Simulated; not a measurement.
## Geometry relaxation of Al3Ru2 (part 1 of 2)

- system: Al3Ru2 (Pm-3m, 5 atoms in the cell)
- method: DFT PBE, scalar-relativistic, plane waves, PAW, spin-polarised

The structure was made by a generator, so it may or may not be a known phase. Figures and captions count atoms from 1; the log counts them from 0 in places.

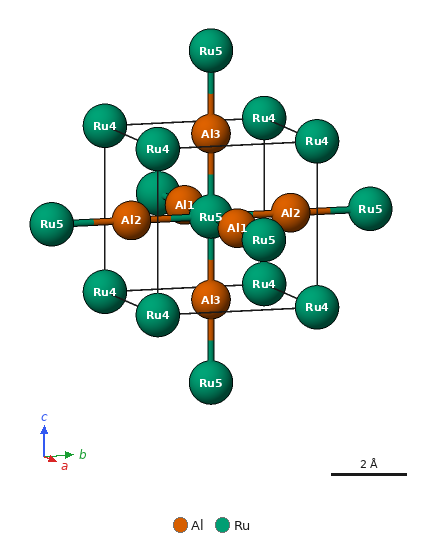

Fig. 1: The input geometry (ball-and-stick view of the cell of the calculation, seen slightly off an axis; bonded neighbours outside the cell are drawn too; atoms are numbered from 1 in the order of the input).

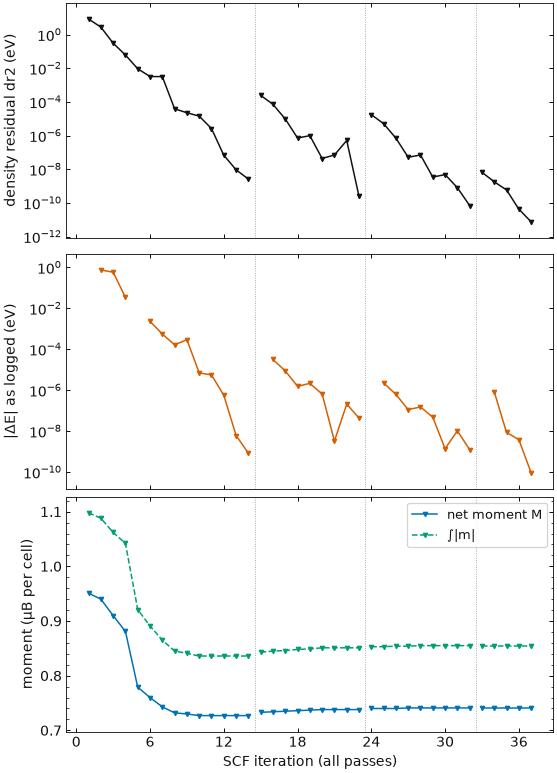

Fig. 2: Convergence of the self-consistent field: density residual dr2, size of the energy change and magnetic moment against the SCF iteration. The dotted lines part the SCF passes of the relaxation: geometry steps, rejected trials and re-solves on a re-selected basis. The passes take 14, 9, 9 and 5 iterations. The net moment goes from 1.0 to 0.7 μB per cell.

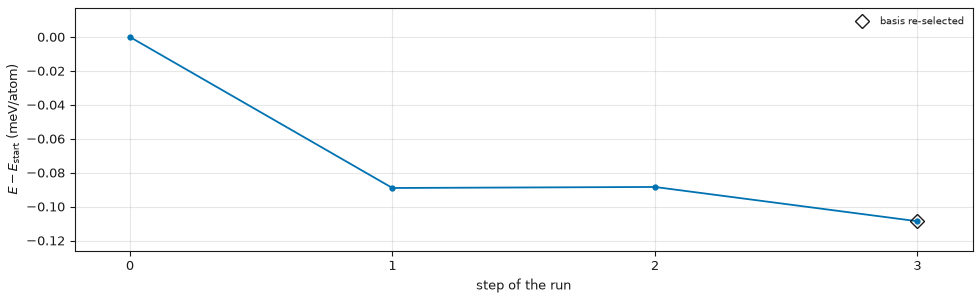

Fig. 3: Progress of the relaxation, step by step (the first geometry is step 0 here and step 1 in the log). The atoms keep their places relative to the cell (all moves are under 0.005 Å). After 2 geometry steps the energy has fallen by 0.1 meV per atom. All forces vanish by symmetry, so only the cell relaxes. The pressure goes from 0.43 to 0.00 GPa. A last SCF at the same geometry on a re-selected plane-wave basis shifts the energy by next to nothing (0.0 meV per atom).

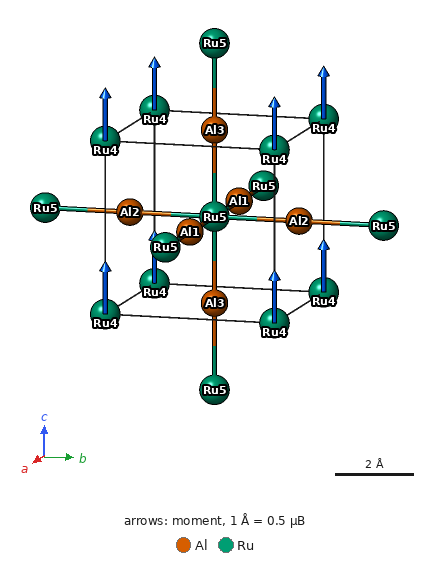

Fig. 4: Magnetic moments of the sites as blue arrows (ball-and-stick view of the cell of the calculation, seen slightly off an axis; bonded neighbours outside the cell are drawn too; atoms are numbered from 1 in the order of the input); small moments hardly show. The run is collinear, so the axis drawn is arbitrary. Site moments: Ru4 (0.70 μB). They are counted near the atoms and needn't add up to the moment of the cell.

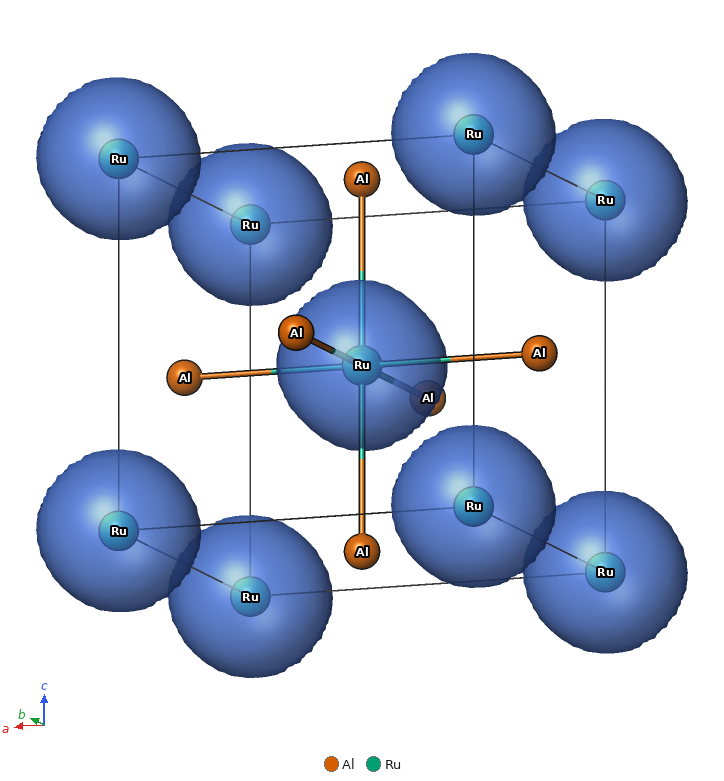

Fig. 5: Isosurface of the valence charge density (pseudo) at 0.8 e/Å³ (blue), seen at an oblique angle. Sticks mark near contacts. The outline is the cell set on symmetry axes. At this value the density breaks into separate islands; it holds about 60 % of the electrons treated as valence (semicore included). It is pinched off along the Al–Ru (2.27 Å) contacts. On the grid the lowest density along these lines, outside the cores, is 0.44 e/Å³ (Al–Ru, 2.27 Å). The fields are those of the smooth PAW valence density.

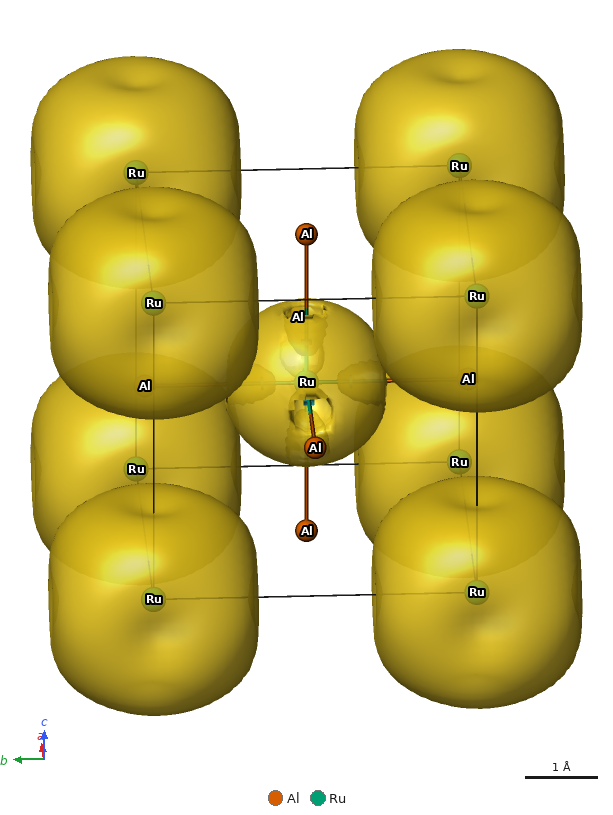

Fig. 6: Isosurfaces of the spin density (up minus down) at +0.003 (yellow) and −0.003 e/Å³ (cyan), seen at an oblique angle. Sticks mark near contacts. The outline is the cell set on symmetry axes. The cell of the calculation (5 atoms) carries 0.7 μB net.

The input and output of the run follow.

### Input file
```yaml
crystal:
  lattice:
    - [4.52682743, 0.0, 0.0]
    - [0.0, 4.52682743, 0.0]
    - [0.0, 0.0, 4.52682743]
  atoms:
    - { symbol: Al, position: [0.0, 0.5, 0.5] }
    - { symbol: Al, position: [0.5, 0.0, 0.5] }
    - { symbol: Al, position: [0.5, 0.5, 0.0] }
    - { symbol: Ru, position: [0.0, 0.0, 0.0], spin: 1.04 }
    - { symbol: Ru, position: [0.5, 0.5, 0.5] }
basis:
  ecutwfc: 420
kpoints:
  mp_grid: { grid: [8, 8, 8] }
hamiltonian:
  xc: pbe
scf:
  occupations: { method: gaussian, width: 0.1 }
output:
  forces: true
  stress: true
  eigenvalues: true
  populations: true
  write_density: true
  write_potential: true
  elf: true
  volumetric_format: npy
magnetization:
  spin_polarized: true
relax:
  adjacent_minimum: "off"
  f_tol: 0.01
  max_steps: 80
  cell: { stress_tol: 0.05 }
```

Launch command:
```bash
dft run input.yaml --threads 1 --pin off --max-ram 2560MiB --backend cpu --events-out ev --progress --plain --runs-dir out
```

### The program's output
```
Engine: dft, x86_64-unknown-linux-gnu
Pseudopotentials: kind: paw
Pseudopotential: Al, paw, valence charge 3, recommended cutoff 420 eV (normal), Al.paw
Pseudopotential: Ru, paw, valence charge 16, recommended cutoff 420 eV (normal), Ru.paw
Functional definition: PBE
  parameter kappa = 0.804
  parameter beta = 0.06672455060314922
  exchange = pbe_x(kappa = kappa, mu = beta*pi^2/3)
  correlation = pbe_c(beta = beta)
Crystal: 5 atoms, lattice volume = 92.765 Å³
Basis set: ecut = 420 eV, 1839 PW (Γ), exchange–correlation on 64×64×64 points (8 copies of the dense FFT grid, shifted against one another)
Bands: 27, of which v1, the nominal top of the filled ones, is band 21 counted from 1 (20 counted from 0)
Symmetry: 48 space group operations
Space group: Pm-3m (ITA 221), of the structure as read, at distance tolerance 4.5e-5 Å
Magnetic group: BNS 221.92 (UNI 1594), of the structure as read, at distance tolerance 4.5e-5 Å
k-points: 35 of 512
Non-local potential: Al, projectors of the file, l = 0: 2, l = 1: 2, l = 2: 1
Non-local potential: Ru, projectors of the file, l = 0: 3, l = 1: 2, l = 2: 2, l = 3: 1
PAW form: soft (Blöchl's): semilocal exchange-correlation on the pseudo side does not see the compensation charge
PAW one-centre angular grid: Al, 110 points (default); XC on 64 Gauss nodes
PAW one-centre angular grid: Ru, 590 points (default); XC on 64 Gauss nodes
Initial density: superposition of atomic densities (chi_scale 0.1, normalization cell)
Starting moments: Σ|m| = 1.04 μB on 1 of 5 sites
Initial wavefunctions: pseudopotential atomic-orbital guess
Functional: x = pbe(κ = 0.804, μ = 0.2195149727645171), c = pbe(β = 0.06672455060314922)
SCF iter   1: F=—  HF=-13368.539415 eV  |F-HF|=—  |Δ(HF+E_count)|=         —  Δρ=2.94e-2 (↑2.89e-2 ↓2.94e-2)  dr2=8.38e0  dr2_m=1.65e-3  M=0.951 μB ∫|m|=1.098 μB  β_m=0.30  ethr=3.10e-3  ⟨swp⟩=6.5  Hψ=8544  notcnv=0
Mixer restart at iter 1: flushing history
preconditioner: auto → Kerker (q_TF=auto, 2.381 Å⁻¹)  [metal: Δε(μ)=0.009 eV  Ē_g=5.809 eV  σ=0.100 eV  W_gap=0.05  n_scr=18 (ndim 8)  ℏωp=19.3 eV  f_vac=0.000  D(μ)=5.98/eV (n_scr^D=80)]
spin=Collinear: Kerker preconditioning applied to the charge; magnetization (m = ρ↑ − ρ↓) channel mixes plain (no charge-response kernel on spin).
SCF iter   2: F=—  HF=-13367.803244 eV  |F-HF|=—  |Δ(HF+E_count)|=   7.36e-1  Δρ=1.86e-2 (↑1.79e-2 ↓1.86e-2)  dr2=2.77e0  dr2_m=1.37e-3  M=0.940 μB ∫|m|=1.088 μB  β_m=0.48  ethr=3.10e-3  ⟨swp⟩=2.0  Hψ=2979  notcnv=0  defer=73
SCF iter   3: F=—  HF=-13367.224579 eV  |F-HF|=—  |Δ(HF+E_count)|=   5.79e-1  Δρ=9.91e-3 (↑7.94e-3 ↓9.91e-3)  dr2=3.08e-1  dr2_m=6.64e-3  M=0.910 μB ∫|m|=1.062 μB  β_m=0.67  ethr=3.10e-3  ⟨swp⟩=2.2  Hψ=2858  notcnv=0  defer=80
SCF iter   4: F=—  HF=-13367.258474 eV  |F-HF|=—  |Δ(HF+E_count)|=   3.39e-2  Δρ=4.45e-3 (↑2.79e-3 ↓4.45e-3)  dr2=6.06e-2  dr2_m=2.12e-3  M=0.881 μB ∫|m|=1.042 μB  β_m=0.69  ethr=7.51e-4  ⟨swp⟩=2.7  Hψ=3659  notcnv=0  defer=79
SCF iter   5: F=—  HF=-13367.264612 eV  |F-HF|=—  |Δ(HF+E_count)|=         —  Δρ=3.38e-3 (↑2.82e-3 ↓3.38e-3)  dr2=9.25e-3  dr2_m=7.01e-3  M=0.779 μB ∫|m|=0.921 μB  β_m=0.69  ethr=1.48e-4  ⟨swp⟩=2.0  Hψ=2721  notcnv=0  defer=79
Mixer restart at iter 5: flushing history
SCF iter   6: F=—  HF=-13367.262315 eV  |F-HF|=—  |Δ(HF+E_count)|=   2.30e-3  Δρ=1.84e-3 (↑1.66e-3 ↓1.84e-3)  dr2=3.20e-3  dr2_m=2.09e-3  M=0.760 μB ∫|m|=0.891 μB  β_m=0.84  ethr=2.26e-5  ⟨swp⟩=2.3  Hψ=3126  notcnv=0  defer=78
SCF iter   7: F=—  HF=-13367.261767 eV  |F-HF|=—  |Δ(HF+E_count)|=   5.48e-4  Δρ=1.14e-3 (↑1.14e-3 ↓8.98e-4)  dr2=3.17e-3  dr2_m=4.49e-4  M=0.743 μB ∫|m|=0.865 μB  β_m=0.89  ethr=7.81e-6  ⟨swp⟩=2.0  Hψ=3171  notcnv=0  defer=78
SCF iter   8: F=—  HF=-13367.261604 eV  |F-HF|=—  |Δ(HF+E_count)|=   1.63e-4  Δρ=1.96e-4 (↑1.72e-4 ↓1.96e-4)  dr2=3.88e-5  dr2_m=1.48e-5  M=0.732 μB ∫|m|=0.845 μB  β_m=0.90  ethr=7.73e-6  ⟨swp⟩=2.5  Hψ=2946  notcnv=0  defer=78
SCF iter   9: F=—  HF=-13367.261313 eV  |F-HF|=—  |Δ(HF+E_count)|=   2.91e-4  Δρ=1.06e-4 (↑1.06e-4 ↓5.67e-5)  dr2=2.25e-5  dr2_m=4.17e-6  M=0.730 μB ∫|m|=0.841 μB  β_m=0.95  ethr=9.46e-8  ⟨swp⟩=2.0  Hψ=3329  notcnv=0  defer=78
SCF iter  10: F=—  HF=-13367.261306 eV  |F-HF|=—  |Δ(HF+E_count)|=   6.91e-6  Δρ=5.38e-5 (↑3.75e-5 ↓5.38e-5)  dr2=1.42e-5  dr2_m=7.91e-8  M=0.727 μB ∫|m|=0.836 μB  β_m=0.97  ethr=5.48e-8  ⟨swp⟩=2.3  Hψ=2841  notcnv=0  defer=78
SCF iter  11: F=—  HF=-13367.261312 eV  |F-HF|=—  |Δ(HF+E_count)|=   5.52e-6  Δρ=3.13e-5 (↑9.38e-6 ↓3.13e-5)  dr2=2.59e-6  dr2_m=1.59e-7  M=0.727 μB ∫|m|=0.836 μB  β_m=0.99  ethr=3.47e-8  ⟨swp⟩=2.0  Hψ=2204  notcnv=0  defer=78
SCF iter  12: F=—  HF=-13367.261313 eV  |F-HF|=—  |Δ(HF+E_count)|=   5.64e-7  Δρ=3.44e-6 (↑2.01e-6 ↓3.44e-6)  dr2=6.76e-8  dr2_m=9.64e-10  M=0.727 μB ∫|m|=0.836 μB  β_m=0.99  ethr=6.33e-9  ⟨swp⟩=2.0  Hψ=2332  notcnv=0  defer=78
SCF iter  13: F=—  HF=-13367.261313 eV  |F-HF|=—  |Δ(HF+E_count)|=   6.06e-9  Δρ=1.30e-6 (↑1.30e-6 ↓8.27e-7)  dr2=9.19e-9  dr2_m=2.01e-10  M=0.727 μB ∫|m|=0.836 μB  β_m=1.00  ethr=1.65e-10  ⟨swp⟩=2.0  Hψ=2678  notcnv=0  defer=78
SCF iter  14: F=-13367.261313 eV  HF=-13367.261313 eV  |F-HF|=2.38e-9  |Δ(HF+E_count)|=  8.29e-10  Δρ=6.39e-7 (↑4.34e-7 ↓6.39e-7)  dr2=2.57e-9  dr2_m=1.02e-11  M=0.727 μB ∫|m|=0.836 μB  ethr=2.24e-11  ⟨swp⟩=9.8  Hψ=11301  notcnv=0
SCF 1 converged in 14 iterations: F = -13367.261313 eV  dr2 = 2.57e-9
  greatest PAW one-centre occupation: 1.000 electrons in one spin orbital (limit 2), on the Ru atom at site 3 (counted from 0), in its partial waves of l = 0
relax step   1: F+E_penalty+E_count = -13367.26131254 eV  Δ(F+E_penalty+E_count) = +0.000e0 eV  max|allowed force component| = 8.800e-29 eV/Å  Δτ_max = 0.0000 Å  P = +0.430 GPa  Ω = 92.765 Å³  (14 SCF iters, dr2 threshold 1.00e-7 eV, accepted)
Crystal: 5 atoms, lattice volume = 93.106 Å³
Initial density: handed on by an earlier stage of this run
Starting moments: Σ|m| = 1.04 μB on 1 of 5 sites; this step starts from the density that it was given
Initial wavefunctions: those handed on with the density
iter 1 solved again at ethr=6.60e-7 eV; its pass at ethr=3.10e-3 eV (dr2=2.71e-4 eV) is discarded
```

The PBE cell relaxation behind this (5 atoms in its input) took 52 s on one thread of Intel Xeon at 2.7 GHz, with a peak memory of 0.49 GiB. The host was shared, and the program was a development build.
